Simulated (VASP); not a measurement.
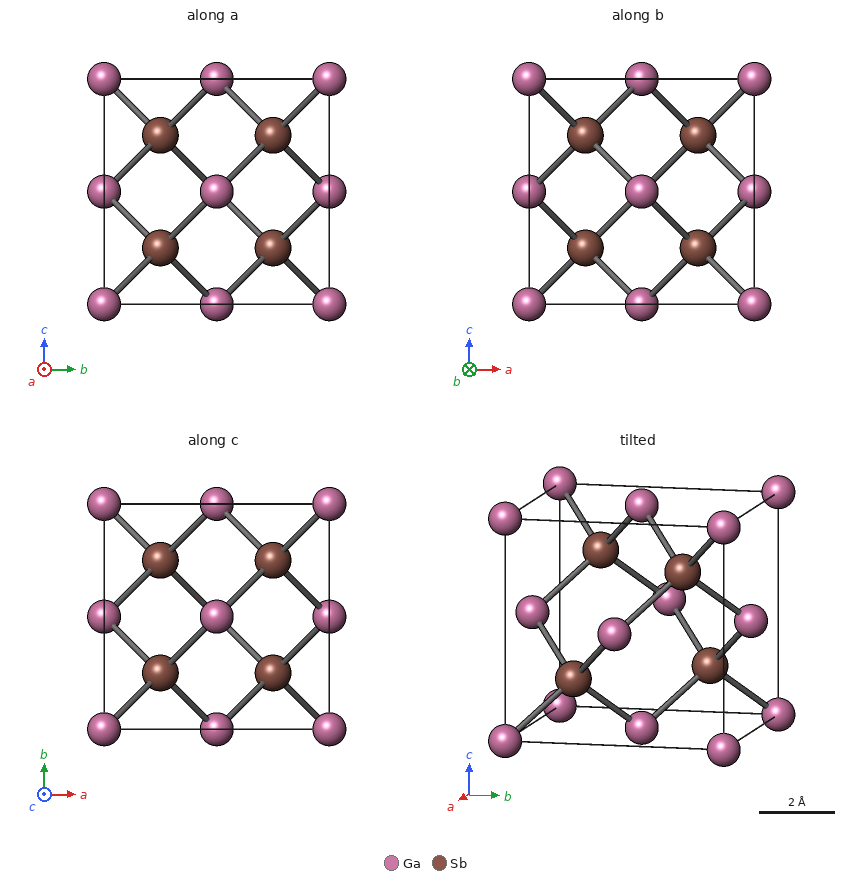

Drawn in the ball-and-stick manner and seen along the a axis, along the b axis, along the c axis and slightly off an axis. Lines trace the edges of the conventional unit cell.

Lattice parameters: a = 6.0533 Å, b = 6.0533 Å, c = 6.0533 Å, α = 90.000°, β = 90.000°, γ = 90.000°.

Question: Write down what is shown as a CIF with its space group and independent sites.

Answer:
```cif
data_structure
_symmetry_space_group_name_H-M 'F -4 3 m'
_symmetry_Int_Tables_number 216
_cell_length_a 6.0533
_cell_length_b 6.0533
_cell_length_c 6.0533
_cell_angle_alpha 90.000
_cell_angle_beta 90.000
_cell_angle_gamma 90.000
_cell_volume 221.80
loop_
_atom_site_label
_atom_site_type_symbol
_atom_site_symmetry_multiplicity
_atom_site_Wyckoff_symbol
_atom_site_fract_x
_atom_site_fract_y
_atom_site_fract_z
_atom_site_occupancy
Ga1 Ga 4 a 0.0000 0.0000 0.0000 1
Sb1 Sb 4 d 0.2500 0.2500 0.7500 1
```

Its origin is a structure type filled with these elements by a generator (whether the compound takes this form wasn't checked). Atoms and cell were optimised with VASP, DFT, LDA, plane waves, PAW.

Run time: the LDA relaxation behind this (2 atoms in its input) took 22 s of wall time on one MPI rank of Intel Xeon Platinum 8488C. The command was `mpirun -np 1 vasp_std`. The host was shared, so the time is rough.
